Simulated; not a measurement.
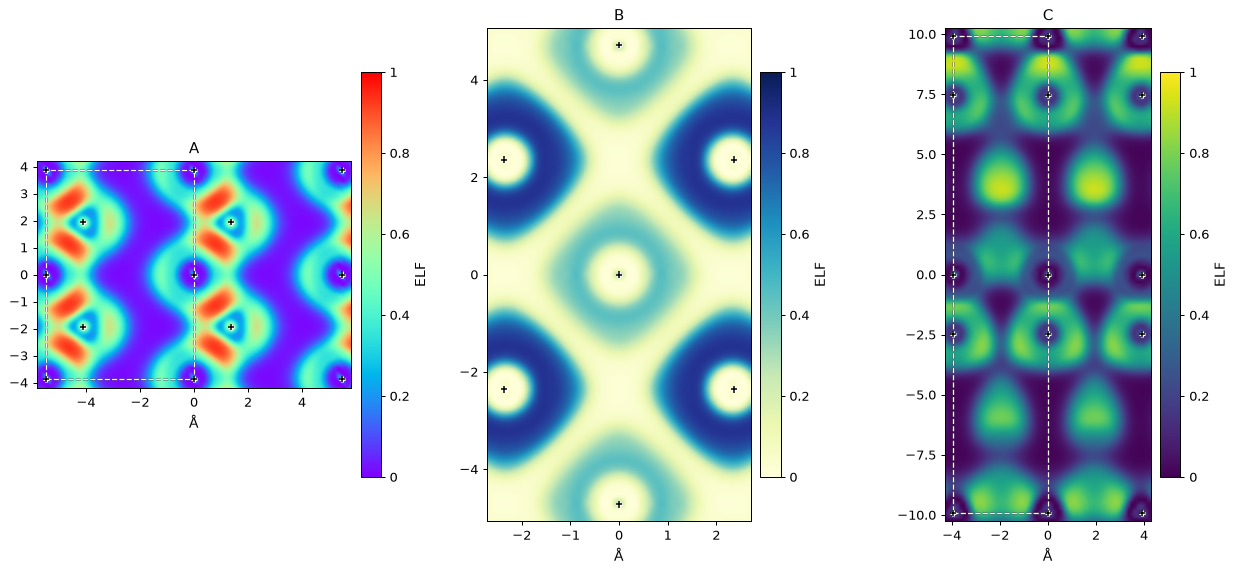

The electron localisation function of 3 systems, each on a plane through atoms (crosses mark nuclei in the plane).

Theory: DFT, r2SCAN, plane waves, PAW.

System 1: SiGe, the (011) plane of the conventional cell. Space group F-43m; started from the zincblende prototype, which need not be the ambient phase; changed on purpose from its base cell (hydrostatic strain -1.3%); computed pressure about 4 GPa in this cell.

```
CELL_PARAMETERS angstrom
5.47036 0.00000 0.00000
0.00000 0.00000 -5.47036
0.00000 5.47036 0.00000
ATOMIC_POSITIONS crystal
Ge 0.50000 0.50000 0.00000
Ge 0.00000 0.50000 0.50000
Ge 0.00000 0.00000 0.00000
Ge 0.50000 0.00000 0.50000
Si 0.25000 0.75000 0.25000
Si 0.75000 0.75000 0.75000
Si 0.75000 0.25000 0.25000
Si 0.25000 0.25000 0.75000
```

System 2: TlBr, the (001) plane of the conventional cell. Space group I4/mmm; started from the rocksalt prototype, which need not be the ambient phase; changed on purpose from its base cell (uniaxial x strain +1.7%).

```yaml
crystal:
  lattice:
    - [0.00000, -3.34072, -3.34072]
    - [0.00000, -3.34072, 3.34072]
    - [-6.79503, 0.00000, 0.00000]
  atoms:
    - { symbol: Tl, position: [0.50000, 0.50000, 0.50000] }
    - { symbol: Tl, position: [0.00000, 0.00000, 0.00000] }
    - { symbol: Br, position: [0.50000, 0.50000, 0.00000] }
    - { symbol: Br, position: [0.00000, 0.00000, 0.50000] }
```

System 3: AlGaAs2, the (100) plane of the conventional cell. Space group R3m; started from the ordered alloy on zincblende lattice prototype, which need not be the ambient phase; changed on purpose from its base cell (epitaxial xy strain -2.0%); computed pressure about 2 GPa in this cell.

```xyz
12
Lattice="3.9311 0.0000 0.0000 -1.9656 3.4044 0.0000 0.0000 0.0000 19.8384" Properties=species:S:1:pos:R:3 pbc="T T T"
Al    1.9656    1.1348    6.6038
Al    0.0000    2.2696   13.2167
Al    0.0000    0.0000   19.8295
Ga    0.0000    2.2696    3.2892
Ga    0.0000    0.0000    9.9019
Ga    1.9656    1.1348   16.5147
As    0.0000    2.2696    0.8388
As    0.0000    0.0000    7.4515
As    1.9656    1.1348   14.0642
As    1.9656    1.1348    4.1470
As    0.0000    2.2696   10.7599
As    0.0000    0.0000   17.3727
```

Question: Match each panel to its system.

Answer: Panel A is system 1, SiGe: the plane holds Ge and Si. Si–Ge (2.37 Å): the ELF peaks at about 0.95 between the atoms: a covalent bond. Panel B is system 2, TlBr: the plane holds Tl and Br. Tl–Br (3.34 Å): the ELF is about 0.10 at the midpoint; no shared electron pair shows on this line. Panel C is system 3, AlGaAs2: the plane holds Al, Ga and As. Ga–As (2.45 Å): the ELF peaks at about 0.80 between the atoms; a shared electron pair.

Time and hardware: 3 timed runs behind this (r2SCAN single point; inputs of 2 to 4 atoms) took 1.5 to 14 s of wall time each, on 4 threads (processor not recorded). Launch command: `dft run input.yaml --threads 4 --pin off --max-ram 3686MiB --backend cpu --events-out ev --progress --plain --runs-dir out`. The program was a development build.
